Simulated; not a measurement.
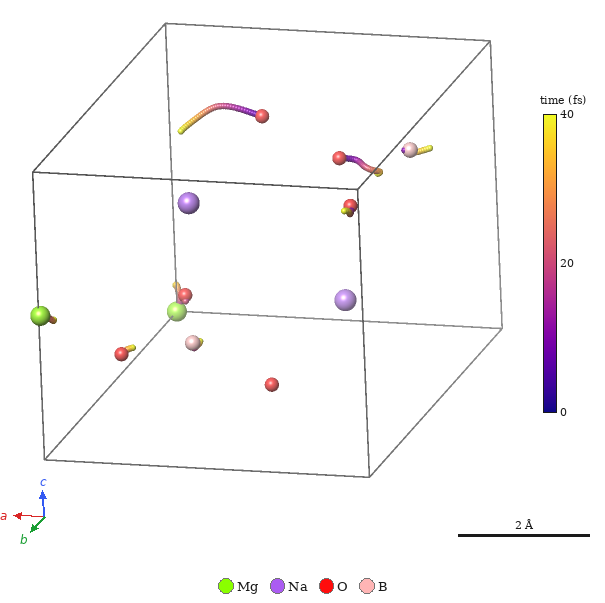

Molecular dynamics of a defect cell of composition NaMgBO3 (12 atoms in the cell), 40 fs long. Dots mark each atom's position at evenly spaced times, coloured by time; spheres stand at the starting positions. Seen from a free direction in the reduced simulation cell.

The calculation used DFT, PAW plane waves, LDA. Set-up: plane-wave cutoff 420 eV; k-point mesh 4 × 3 × 3; Gaussian smearing 0.1 eV; Nosé-Hoover thermostat (NVT); set temperature 100 K; time step 1 fs.

**Describe the motion.**

In the second half of the run the atoms are, in the root-mean-square, this far from where they began (common drift taken out): O 0.49 Å, Mg 0.30 Å, B 0.15 Å, Na 0.10 Å. The run lasts only 40 fs, too short to tell vibration from diffusion. Bond changes: one O–O bond breaks at about 12 fs; one B–O bond forms at about 31 fs. Over the second half the temperature averages 1757 K (spread ±160 K). That is above the set 100 K, because the structure releases potential energy faster than the thermostat removes it. The potential energy still changes at the end, so equilibrium isn't shown. The potential energy in the second half lies on average 377 meV per atom below the first frame.

Limits of the set-up: the periodic images lie only 5.0 Å apart, so the values are limited by the cell's size.

Run time: the run behind this (12 atoms in its input) took 2.8 min of wall time on 2 threads of Arm Neoverse V1, with a peak memory of 0.44 GiB. Launch command: `dft run input.yaml --threads 2 --pin off --max-ram 2560MiB --backend cpu --events-out ev --progress --plain --runs-dir out`. The host was shared with other jobs. The program was a development build.
